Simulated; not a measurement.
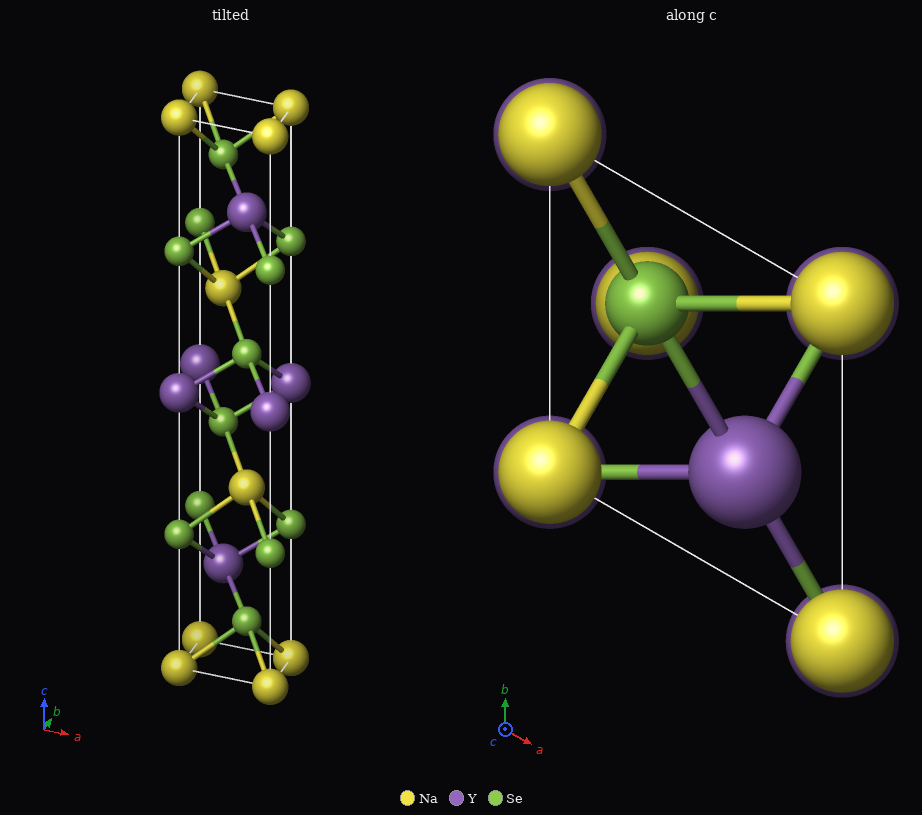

Ball-and-stick representation of a periodic structure, projected slightly off an axis and along the c axis. The box is the conventional unit cell; atoms on or close to its faces, edges and corners are drawn wherever they repeat.

NaYSe₂, α-NaFeO₂ type, space group R-3m (No. 166), a = 4.259 Å, b = 4.259 Å, c = 20.328 Å, α = 90.00°, β = 90.00°, γ = 120.00°. Its origin is a structure type filled with these elements by a generator (whether the compound takes this form wasn't checked). The cell was then strained or its atoms displaced on purpose. The program was used for an electronic-structure calculation on it.

This one geometry was computed with an electronic-structure code (DFT, plane waves, PAW) at three levels of theory: r2SCAN, PBE and HSE06. It was relaxed with r2SCAN and then strained.

How does the band gap change with the level of theory?

Answer. PBE: a gap of 1.96 eV, indirect; r2SCAN: a gap of 2.37 eV, indirect; HSE06: a gap of 2.82 eV, indirect.

Collect the results in a table.

Answer.
| level | cutoff (eV) | k-mesh of the run's cell | gap (eV) | pressure (GPa) |
| --- | --- | --- | --- | --- |
| r2SCAN | 500 | 8×8×8 | 2.37 | -2.0 |
| PBE | 420 | 8×8×8 | 1.96 | -1.3 |
| HSE06 | 420 | 6×6×6 | 2.82 | -2.0 |

Gaps are taken on the k-mesh, the band path or extra points of each run.

Wall-clock times with 4 atoms in the input: PBE single point, 3.5 s; r2SCAN single point, 8.8 s; HSE06 single point, 3.5 min. They ran on 4 threads (processor not recorded). Each time covers all that its run computed. The program was a development build.
